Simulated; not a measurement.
System: CdO, space group Fm-3m (No. 225) (one of a set of cubic test structures, which need not be the stable phase).

Computed with a development build: equation of state of a cubic crystal from periodic Kohn-Sham density functional theory without spin, third-order Birch-Murnaghan fit to the free energies; pressure corrected for the finite basis. Level: HSE06.

- structure type: rock salt
- atoms in cell: 2
- space group number: 225
- lattice centring: face-centred primitive
- k mesh: 4×4×4
- occupation method: Fermi–Dirac
- occupation width: 0.05 eV
- wave cutoff: 930 eV
- datasets: hand-made PAW
- density tolerance: 1e-10 eV
- bands: 17
- density cutoff ratio: 5
- search for lower states: default
- exchange singularity: regularized

Predict the energy above the lowest point and pressure against volume. The volume takes the values 12.56, 12.97, 13.38, 13.79, 14.20 Å³/atom.

A third-order Birch–Murnaghan fit gives V0 = 13.03 Å³/atom, B0 = 145 GPa and B′ = 4.7. The energy above the lowest point is 8.1 meV/atom at volume 12.56 Å³/atom and 40.2 meV/atom at 14.20 Å³/atom; the lowest computed point is at volume 12.97 Å³/atom (0.0 meV/atom). The pressure falls from 5.8 GPa at volume 12.56 Å³/atom to −10.2 GPa at 14.20 Å³/atom, and changes sign near 13.03 Å³/atom.

| volume (Å³/atom) | energy above the lowest point (meV/atom) | pressure (GPa) |
| --- | --- | --- |
| 12.56 | 8.1 | 5.8 |
| 12.97 | 0.0 | 0.7 |
| 13.38 | 3.9 | −3.6 |
| 13.79 | 17.9 | −7.2 |
| 14.20 | 40.2 | −10.2 |

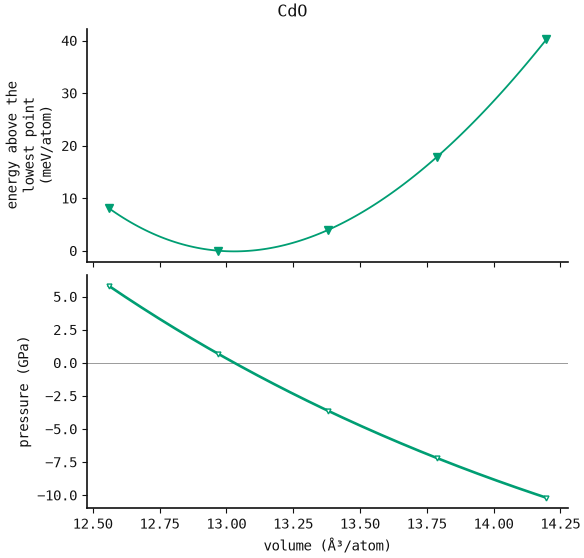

Note: coarse k-mesh, values are not converged in k.
